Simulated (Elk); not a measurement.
**Optical-spectrum calculation, with input and output: Pd (part 2 of 2)**

Continued. System: Pd (Fm-3m, 1 atom in the cell). Method: DFT, PBE, all-electron APW+lo, non-relativistic limit (speed of light scaled up), no spin polarisation (Elk 11.2.3 (patched build)); R·Gmax 7.5, 19×19×19 k-mesh. The structure was built on a prototype by a generator; it need not be a known phase. It belongs to a series of runs on one base structure; here: fcc, speed of light scaled by 100.

Geometry of the input (Å; fractional positions):
```
0.0000  1.9734  1.9734
1.9734  0.0000  1.9734
1.9734  1.9734  0.0000
Pd 0.0000  0.0000  0.0000
```

INFO.OUT, continued:
```
Species : 1 (Pd)
 parameters loaded from : Pd.in
 name : palladium
 nuclear charge    :   -46.00000000
 electronic charge :    46.00000000
 atomic mass :    193991.7927
 muffin-tin radius :    2.440000000
 number of radial points in muffin-tin :    749
 inner part over the whole radius :   0.9759988060E-02
 number on inner part of muffin-tin    :    537
 approximate nuclear radius :   0.8586907259E-04
 number of mesh points to nuclear radius :    279
 atomic positions (lattice), magnetic fields (Cartesian) :
  1 :   0.00000000  0.00000000  0.00000000    0.00000000  0.00000000  0.00000000

Total number of atoms per unit cell :    1
Total muffin-tin volume :    60.84965053
 ratio of muffin-tin to unit cell volume :   0.5866615424

Spin treatment :
 spin-unpolarised

Number of Bravais lattice symmetries :   48
Number of crystal symmetries         :   48
Crystal has inversion symmetry
Real symmetric eigensolver will be used

k-point grid :     19    19    19
k-point offset :    0.000000000       0.000000000       0.000000000
k-point set is reduced with full crystal symmetry group
Total number of k-points :      220

Muffin-tin radius times maximum |G+k| :    7.500000000
 using average radius
Maximum |G+k| for APW functions       :    3.073770492
Maximum (1/2)|G+k|²                   :    4.724032518
Maximum |G| for potential and density :    14.00000000
Constant for pseudocharge density :    9
 order of it for each species :   16
 order of it for pair densities of each species (exact exchange by exxq0 0: 16) :   11
Radial integration step length :    4

G-vector grid sizes :     24    24    24
Number of G-vectors :     4909

Maximum angular momentum used for
 APW functions            :    8
 outer part of muffin-tin :    6
 inner part of muffin-tin :    3

Total nuclear charge    :   -46.00000000
Total core charge       :    28.00000000
Total valence charge    :    18.00000000
Total excess charge     :    0.000000000
Total electronic charge :    46.00000000

Effective Wigner radius, rₛ :   0.8134696279

Number of empty states         :     10
Total number of valence states :     20
Total number of core states    :     28

Third-order local-orbitals added for an l without core states : T
Total number of local-orbitals :     18

Exchange-correlation functional :     20     0     0
 Perdew-Burke-Ernzerhof, Phys. Rev. Lett. 77, 3865 (1996)
 gradient requirement :    1
 generalised gradient approximation (GGA)

Smearing type :    3
 Fermi-Dirac
Smearing width :   0.3000000000E-02
Effective electronic temperature (K) :    947.3250744

Mixing type :    3
 Broyden mixing, J. Phys. A: Math. Gen. 17, L317 (1984)

Kohn-Sham potential initialised from atomic data

┌──────────────────────────────┐
│ Self-consistent loop started │
└──────────────────────────────┘

┌─────────────────┐
│ Loop number : 1 │
└─────────────────┘

Energies :
 Fermi                       :     0.17867691771508
 sum of occupied eigenvalues :     -2939.2071198242
 electron kinetic            :      4931.4141419034
 core electron kinetic       :      4769.1916650685
 Coulomb                     :     -9731.1818591750
 Coulomb potential           :     -7695.3201519128
 nuclear-nuclear             :     -650.38191492403
 electron-nuclear            :     -10487.262536301
 Hartree                     :      1406.4625920504
 Madelung                    :     -5883.5217832186
 xc potential                :     -175.30110981481
 exchange                    :     -137.86348450469
 correlation                 :     -2.4713734748214
 electron entropic           :    -0.17593897630837E-02
 total energy                :     -4940.1043346408

Charges :
 core                        :    28.00000000
 valence                     :    18.00000000
 interstitial                :    1.607736076
 muffin-tins (core leakage)
  species : 1 (Pd)
   atom 1                    :    44.39226392     ( -0.2318231491E-05)
 total in muffin-tins        :    44.39226392
 total calculated charge     :    45.99972950
 total charge                :    46.00000000
 error                       :   0.2705035079E-03

┌─────────────────┐
│ Loop number : 2 │
└─────────────────┘

Energies :
 Fermi                       :     0.17852828830724
 sum of occupied eigenvalues :     -2939.2736855283
 electron kinetic            :      4928.6386661778
 core electron kinetic       :      4767.0803062683
 Coulomb                     :     -9731.3801642535
 Coulomb potential           :     -7695.1786045614
 nuclear-nuclear             :     -650.38191492403
 electron-nuclear            :     -10487.809681969
 Hartree                     :      1406.8114326398
 Madelung                    :     -5883.7908619728
 xc potential                :     -172.73374714473
 exchange                    :     -137.87775798838
 correlation                 :     -2.4713384321977
 electron entropic           :    -0.17636353469191E-02
 total energy                :     -4943.0923581316

Charges :
 core                        :    28.00000000
 valence                     :    18.00000000
 interstitial                :    1.600036738
 muffin-tins (core leakage)
  species : 1 (Pd)
   atom 1                    :    44.39996326     ( -0.2318269424E-05)
 total in muffin-tins        :    44.39996326
 total calculated charge     :    45.99972976
 total charge                :    46.00000000
 error                       :   0.2702440282E-03

RMS change in Kohn-Sham potential (target) :    9.895095777     (  0.1000000000E-05)
Absolute change in total energy (target)   :    2.988023491     (  0.1000000000E-04)

[... loops left out ...]

┌──────────────────┐
│ Loop number : 17 │
└──────────────────┘

Energies :
 Fermi                       :     0.28163483191339
 sum of occupied eigenvalues :     -2935.1456997278
 electron kinetic            :      4937.8365325946
 core electron kinetic       :      4768.7156931304
 Coulomb                     :     -9736.9006221659
 Coulomb potential           :     -7689.1795929359
 nuclear-nuclear             :     -650.38191492403
 electron-nuclear            :     -10505.212180881
 Hartree                     :      1418.6934736391
 Madelung                    :     -5892.3108256980
 xc potential                :     -183.80263938642
 exchange                    :     -138.36404983396
 correlation                 :     -2.4698776934997
 electron entropic           :    -0.15983811055033E-02
 total energy                :     -4939.8996154799

Charges :
 core                        :    28.00000000
 valence                     :    18.00000000
 interstitial                :    1.305106269
 muffin-tins (core leakage)
  species : 1 (Pd)
   atom 1                    :    44.69489373     ( -0.2319010200E-05)
 total in muffin-tins        :    44.69489373
 total calculated charge     :    45.99970786
 total charge                :    46.00000000
 error                       :   0.2921443301E-03

RMS change in Kohn-Sham potential (target) :   0.8641807753E-06 (  0.1000000000E-05)
Absolute change in total energy (target)   :   0.5090197192E-05 (  0.1000000000E-04)

Convergence targets achieved

┌──────────────────┐
│ Loop number : 18 │
└──────────────────┘

Energies :
 Fermi                       :     0.28163485795117
 sum of occupied eigenvalues :     -2935.1456985336
 electron kinetic            :      4937.8365353480
 core electron kinetic       :      4768.7156943812
 Coulomb                     :     -9736.9006218719
 Coulomb potential           :     -7689.1795928323
 nuclear-nuclear             :     -650.38191492403
 electron-nuclear            :     -10505.212180382
 Hartree                     :      1418.6934734343
 Madelung                    :     -5892.3108254558
 xc potential                :     -183.80264104929
 exchange                    :     -138.36404982355
 correlation                 :     -2.4698776913201
 electron entropic           :    -0.15983810537591E-02
 total energy                :     -4939.8996124199

Charges :
 core                        :    28.00000000
 valence                     :    18.00000000
 interstitial                :    1.305106230
 muffin-tins (core leakage)
  species : 1 (Pd)
   atom 1                    :    44.69489377     ( -0.2319010147E-05)
 total in muffin-tins        :    44.69489377
 total calculated charge     :    45.99970786
 total charge                :    46.00000000
 error                       :   0.2921444275E-03

┌──────────────────────────────┐
│ Self-consistent loop stopped │
└──────────────────────────────┘

Wrote STATE.OUT
```

File EVALCORE.OUT:
```
Species :    1 (Pd), atom :    1
 n =  1, l =  0, k =  1 :   -860.8521884
 n =  2, l =  0, k =  1 :   -122.8928136
 n =  2, l =  1, k =  1 :   -114.1158448
 n =  2, l =  1, k =  2 :   -114.1152980
 n =  3, l =  0, k =  1 :   -21.76742065
 n =  3, l =  1, k =  1 :   -18.26064279
 n =  3, l =  1, k =  2 :   -18.26054818
 n =  3, l =  2, k =  2 :   -11.78936423
 n =  3, l =  2, k =  3 :   -11.78934379
```

File LINENGY.OUT:
```
Species : 1 (Pd), atom : 1
 APW functions :
  l = 0, energy derivative = 0 :   0.1500000000
  l = 1, energy derivative = 0 :   0.1500000000
  l = 2, energy derivative = 0 :   0.1500000000
  l = 3, energy derivative = 0 :   0.1500000000
  l = 4, energy derivative = 0 :   0.1500000000
  l = 5, energy derivative = 0 :   0.1500000000
  l = 6, energy derivative = 0 :   0.1500000000
  l = 7, energy derivative = 0 :   0.1500000000
  l = 8, energy derivative = 0 :   0.1500000000
 local-orbital functions :
  l.o. = 1, l = 0, energy derivative = 0 :   0.1500000000
  l.o. = 1, l = 0, energy derivative = 1 :   0.1500000000
  l.o. = 2, l = 1, energy derivative = 0 :   0.1500000000
  l.o. = 2, l = 1, energy derivative = 1 :   0.1500000000
  l.o. = 3, l = 2, energy derivative = 0 :   0.1500000000
  l.o. = 3, l = 2, energy derivative = 1 :   0.1500000000
  l.o. = 4, l = 0, energy derivative = 0 :   0.1500000000
  l.o. = 4, l = 0, energy derivative = 0 :   -2.550439447
  l.o. = 5, l = 1, energy derivative = 0 :   0.1500000000
  l.o. = 5, l = 1, energy derivative = 0 :   -1.467873195
  l.o. = 6, l = 2, energy derivative = 0 :   0.1500000000
  l.o. = 6, l = 2, energy derivative = 0 :   0.2535331225
```

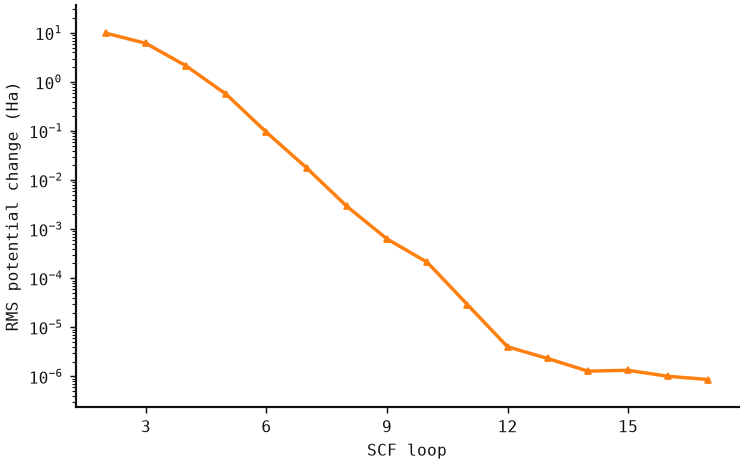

Fig. 1: Convergence of the self-consistent field: RMS potential change against the SCF loop. The residual falls almost steadily, with no more than small rises.

Timing: the Elk run behind this took 26 s (wall time) on one thread of Arm Neoverse V2. Launch command: `OMP_NUM_THREADS=1 elk`. The host was shared with other jobs.
